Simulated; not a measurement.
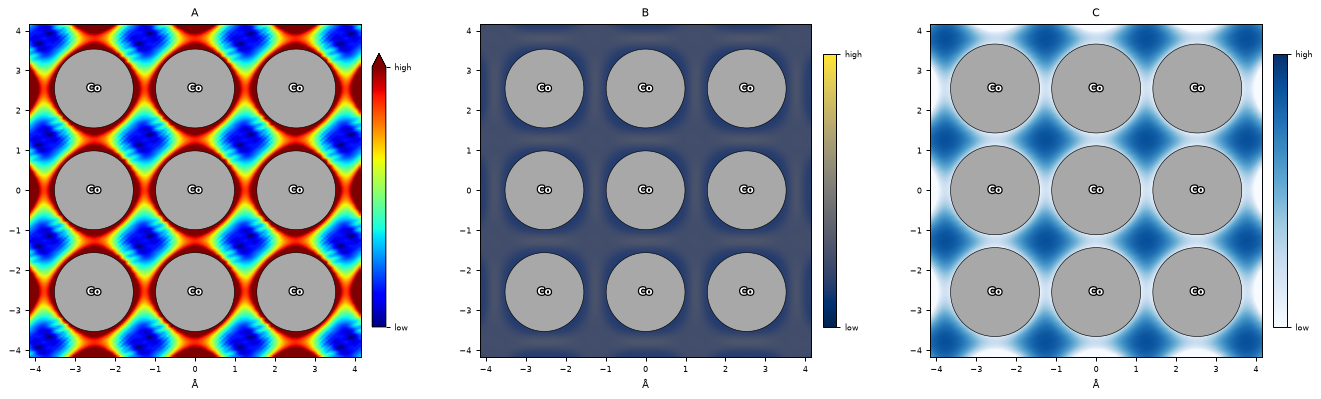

Co: 3 fields on the (010) plane of the conventional cell, with unlabelled colour scales. Grey discs cover the atomic cores.

Space group Cmcm (the run itself found C2/c); set up as Co, beta-Sn type; a generated structure, not necessarily the stable one; changed on purpose from its base cell (volume × 1.12); computed pressure about −18 GPa in this cell; computed without spin polarisation.

All numbers below come from DFT, RPBE, plane waves (420 eV) with PAW, scalar-relativistic.

**Which field does each panel show? The fields are: electron localisation function, electrostatic potential energy of an electron and valence pseudo-density.**

Panel A: valence pseudo-density. Panel B: electron localisation function. Panel C: electrostatic potential energy of an electron (low next to the atoms, rising into the space between them). From the grid: Co–Co (2.53 Å): the density is about 0.3 e/Å³ at the midpoint; the ELF is about 0.30 at the midpoint; no localised pair shows between them.

Cost: the RPBE equation of state behind this (2 atoms in its input) took 28 s on 2 threads of Arm Neoverse V2. The command was `dft run input.yaml --threads 2 --pin off --max-ram 5120MiB --backend cpu --events-out ev --progress --plain --runs-dir out`. The host was shared, so the time is rough. The program was a development build.
